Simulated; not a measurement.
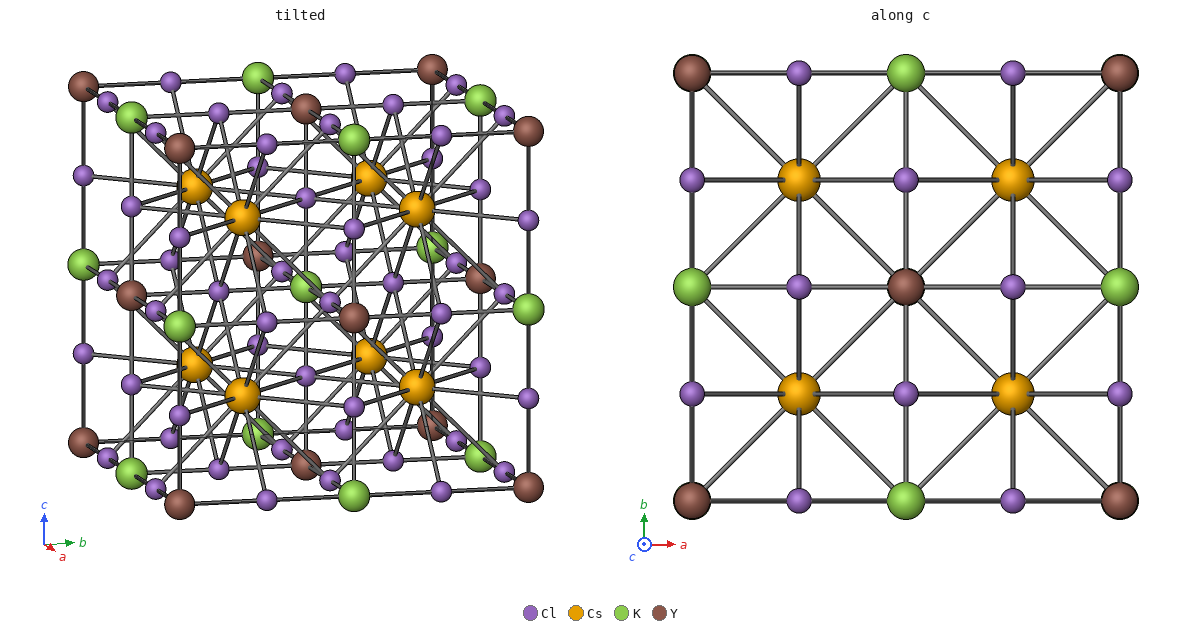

The crystal in a ball-and-stick representation, seen slightly off an axis and along the c axis. The conventional unit cell is outlined; an atom on or near a face, edge or corner is repeated at each equivalent position. Cell: a = 10.81 Å, b = 10.81 Å, c = 10.81 Å, α = 90.00°, β = 90.00°, γ = 90.00°.

About the cell: it is a generated cell, made by putting these elements into a known structure type (the compound may or may not exist in this form), and it is unrelaxed. An electronic-structure calculation with the program was run on it.

### Summary of the structure:

The material is Cs$_{2}$KYCl$_{6}$. The symmetry is that of Fm-3m (No. 225), on a face-centred cubic lattice. Type of structure: double perovskite (elpasolite, K₂NaAlF₆ type). The cell comprises 4 formula units: 8 Cs, 4 K, 4 Y, 24 Cl. The Cl atoms are each bonded to four Cs, one K and one Y in a distorted octahedral arrangement (about 3.8 Å to Cs, 2.7 Å to K, 2.7 Å to Y). Cs is linked to twelve Cl in a cuboctahedral arrangement at about 3.8 Å. The K atoms are each bonded to six Cl in an octahedral arrangement at about 2.7 Å. Y is coordinated by six Cl in an octahedral arrangement at about 2.7 Å. With all bonds counted the structure is a three-dimensional framework. Leaving out the bonds to Cs and K, what remains is separate YCl6 groups.

Level of theory and settings: DFT, PAW plane waves, PBEsol, plane waves up to 420 eV, k-points about 0.25 Å⁻¹ apart, Fermi-Dirac smearing of 0.1 eV, no spin polarisation.

### Classify it as metallic or gapped, with the value.

An insulator at this level, with a gap of 4.71 eV on the k-mesh.

### What does a Bader analysis give?

Cs +0.87 e; K +0.78 e; Y +2.10 e; Cl -0.77 e.

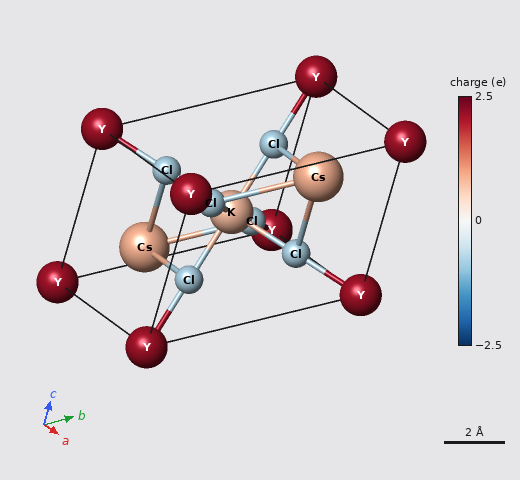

The atoms coloured by those charges. The run's cell of 10 atoms is drawn, so axes and origin can differ from the first picture.

### Is the structure relaxed at this level of theory?

No. The largest force is 1.48 eV/Å, on Cl. The pressure is 0.3 GPa, so the cell would expand.

Timing: the run behind this (10 atoms in its input) took 2.2 min on one thread (processor not recorded). The program was a development build.
